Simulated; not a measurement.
System: In₃GaP₄ (ordered alloy on zincblende lattice), space group P-4m2 (No. 115), 8 atoms in the cell, relaxed with r2SCAN.

```cif
data_structure
_symmetry_space_group_name_H-M 'P 1'
_symmetry_Int_Tables_number 1
_cell_length_a 4.0893
_cell_length_b 4.0893
_cell_length_c 11.6325
_cell_angle_alpha 90.000
_cell_angle_beta 90.000
_cell_angle_gamma 90.000
_cell_volume 194.53
loop_
_atom_site_label
_atom_site_type_symbol
_atom_site_fract_x
_atom_site_fract_y
_atom_site_fract_z
_atom_site_occupancy
Ga1 Ga 0.00000 0.00000 0.00000 1
P1 P 0.00000 0.50000 0.11009 1
In1 In 0.50000 0.50000 0.24066 1
P2 P 0.50000 0.00000 0.37029 1
In2 In 0.00000 0.00000 0.50000 1
P3 P 0.00000 0.50000 0.62971 1
In3 In 0.50000 0.50000 0.75934 1
P4 P 0.50000 0.00000 0.88991 1
```

PBE, built-in PAW set, no spin polarisation, no spin-orbit coupling, 6×6×2 k mesh, 420 eV cutoff, Fermi-Dirac smearing of 0.02 eV.

Predict the main features of the density of states.

There is a gap; over the k points computed it is 0.72 eV (direct to within 0.02 eV). Within the window shown, the tallest peak of the filled states lies 1.9 eV under the valence-band top, at about 6.8 states per eV and cell.

Spin-orbit coupling is left out, which matters for In. LDA, GGA and most meta-GGA functionals understate gaps. The cell was built by a generator and needn't be a form met in nature.

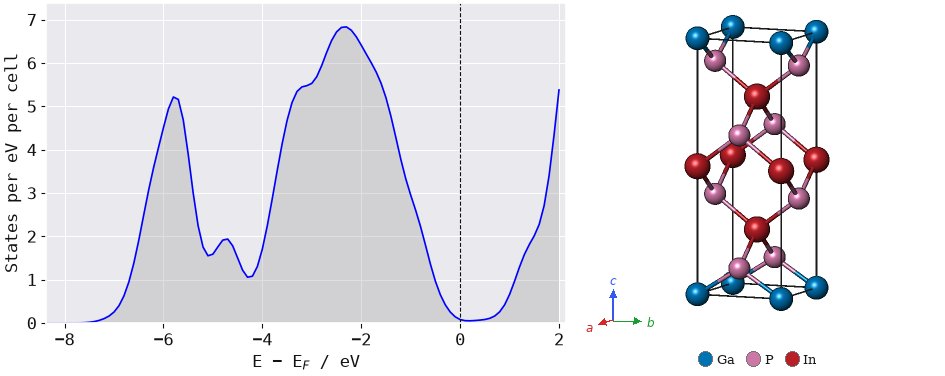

Density of states, beside the structure. Energies are counted from the Fermi level. The DOS curve is built from the levels of the k mesh with Gaussians 0.55 eV wide, which also blur the band edges; ripples of that width can come from the mesh.

Cost: the PBE band structure behind this (8 atoms in its input) took 16 s of wall time on 4 threads of Arm Neoverse V1. The command was `dft run input.yaml --threads 4 --pin off --max-ram 6451MiB --backend cpu --events-out ev --progress --plain --runs-dir out`. The host was shared, so the time is rough. The program was a development build.
